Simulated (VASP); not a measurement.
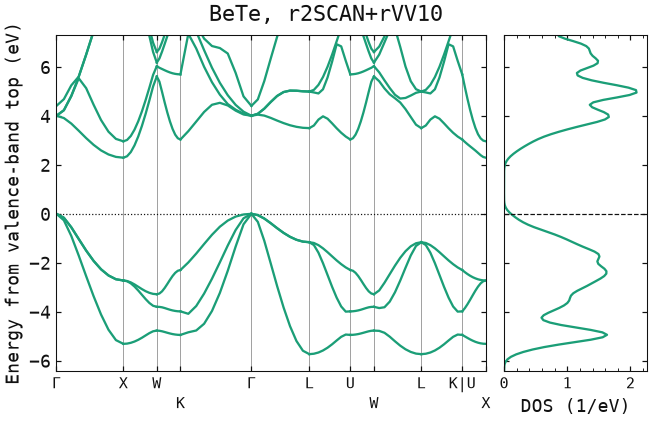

Band structure and density of states. Energies are counted from the top of the valence band. The DOS curve is built from the levels of the k mesh with Gaussians 0.55 eV wide, which also blur the band edges; ripples of that width can come from the mesh.

### What lattice type does the k path imply?

A face-centred cubic lattice: the path Γ–X–W–K–Γ–L–U–W–L–K|U–X runs through the special points of its Brillouin zone.

System: zincblende BeTe, space group F-43m, 2 atoms in the primitive cell; cubic a = 5.647 Å.

Method: r2SCAN+rVV10, VASP PAW PBE potentials, release 64 (Be, Te), no spin polarisation, no spin-orbit coupling, 10×10×10 k mesh, 520 eV cutoff, Gaussian smearing of 0.02 eV (VASP 6.6.1).

### Is there a gap? Give its size, its kind and where the band edges lie.

The bands leave a gap. The gap along this path is 2.29 eV and indirect, from the valence-band top at Γ to the conduction-band bottom at X; the smallest direct gap is 4.01 eV, at Γ.

### How much do the top valence band and the lowest conduction band disperse along the path?

The top valence band spans 3.3 eV and the lowest conduction band 3.3 eV.

### How many bands meet at the valence-band top?

Three bands meet at the valence-band top at Γ: it is triply degenerate (spin aside).

### What are the direct gaps at L, W and Γ?

The direct gaps are 4.66 eV at L, 8.90 eV at W and 4.01 eV at Γ.

The PAW data sets were made with another functional. Spin-orbit coupling is left out, which matters for Te. LDA, GGA and most meta-GGA functionals understate gaps.

Time and hardware: the VASP run behind this (2 atoms in its input) took 2.2 min of wall time on one MPI rank of Intel Xeon 6975P-C (Granite Rapids). Command: `mpirun -np 1 vasp_std > vasp.out`. The host was shared with other jobs, which can slow a run.
